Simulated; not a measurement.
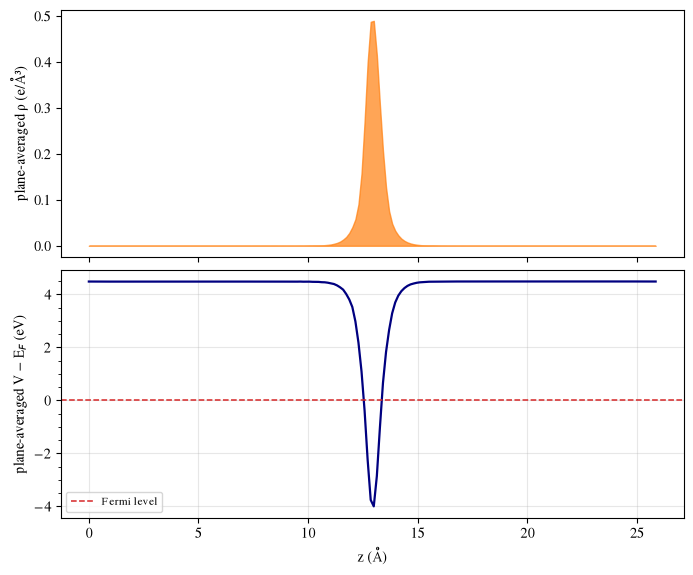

Figure. Li₃H₄. Plane average of the electrostatic potential energy of an electron and of the valence pseudo-density across the slab.

A structure generated by program, which may or may not match a known phase; computed without spin polarisation.

These are results of DFT PBE, scalar-relativistic, plane waves, PAW, not measurements.

In a PAW calculation such maps are meaningful between the atoms, not at the nuclei.

```
Li H
1.0
     3.71963   -3.71963    0.00000
     3.71963    3.71963    0.00000
     0.00000    0.00000   25.98449
Li H
3 4
Direct
  0.25000 0.75000 0.31431
  0.25000 0.25000 0.30044
  0.75000 0.75000 0.30044
  0.01677 0.98323 0.30473
  0.48323 0.51677 0.30473
  0.01677 0.51677 0.30473
  0.48323 0.98323 0.30473
```

**How far below the vacuum level is the Fermi level?**

The potential is flat in the vacuum, 4.48 eV above the Fermi level; this is the work function, the same on both faces.

**How thick is the slab, and how wide the vacuum?**

The outermost nuclei are 0.4 Å apart, in 1 atomic plane; the rest of the cell's height, 25.6 Å, is vacuum.

Cost: the PBE cell relaxation behind this (7 atoms in its input) took 61 s of wall time on one thread of Arm Neoverse V1, with a peak memory of 0.58 GiB. Launch command: `dft run input.yaml --threads 1 --pin off --max-ram 2048MiB --backend cpu --events-out ev --progress --plain --runs-dir out`. The host was shared with other jobs. The program was a development build.
